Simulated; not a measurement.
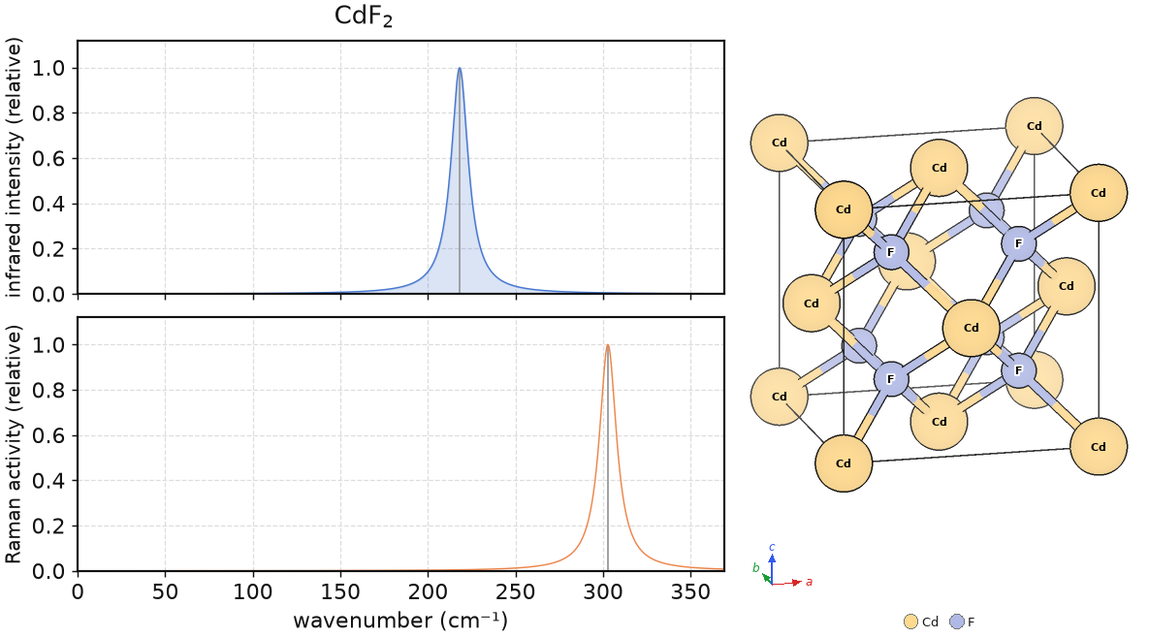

The picture above shows the infrared and Raman spectrum of the zone-centre phonons for CdF₂, space group Fm-3m (No. 225) (cell built by us, not taken from a database). Lines are broadened by Lorentzians of 12 cm⁻¹ full width; each panel is scaled to its strongest line. These are zero-field (TO) frequencies; inactive modes don't show. The conventional cell is drawn beside the plot.

The given structure:
```xyz
3
Lattice="0.0000 2.6731 2.6731 2.6731 0.0000 2.6731 2.6731 2.6731 0.0000" Properties=species:S:1:pos:R:3 pbc="T T T"
Cd    0.0000    0.0000    0.0000
F     1.3365    1.3365    1.3365
F     4.0096    4.0096    4.0096
```

Computed with an electronic-structure code: static Raman activity and infrared intensity of zone-centre phonons of an insulator with atoms at rest in the given cell, summed over the level, zero field, imaginary frequencies are negative; plane waves with PAW datasets. Level: LDA, no spin polarisation.

- wave cutoff: 420 eV
- k mesh: 8×8×8
- occupations: fixed
- pressure: −3.3 GPa

> Which are the strongest infrared lines?

The strongest infrared line is at 218.1 cm⁻¹, the only infrared-active level.

> Which are the strongest Raman lines?

The strongest Raman line is at 302.8 cm⁻¹, the only Raman-active level.

The computed values:

```csv
frequency (cm⁻¹),degeneracy,infrared ((D/Å)²/amu),Raman (Å⁴/amu)
218.1,3,14.8,0
302.8,3,0,6.2
```

Run time: the LDA phonon run behind this needed 8.8 min (wall time) on one thread of Intel Xeon at 2.5 GHz (Skylake/Cascade Lake), with a peak memory of 1.1 GiB. Command: `dft run input.yaml --threads 1 --pin off --max-ram 2560MiB --backend cpu --events-out ev --progress --plain --runs-dir out`. The host was shared, and the program was a development build.
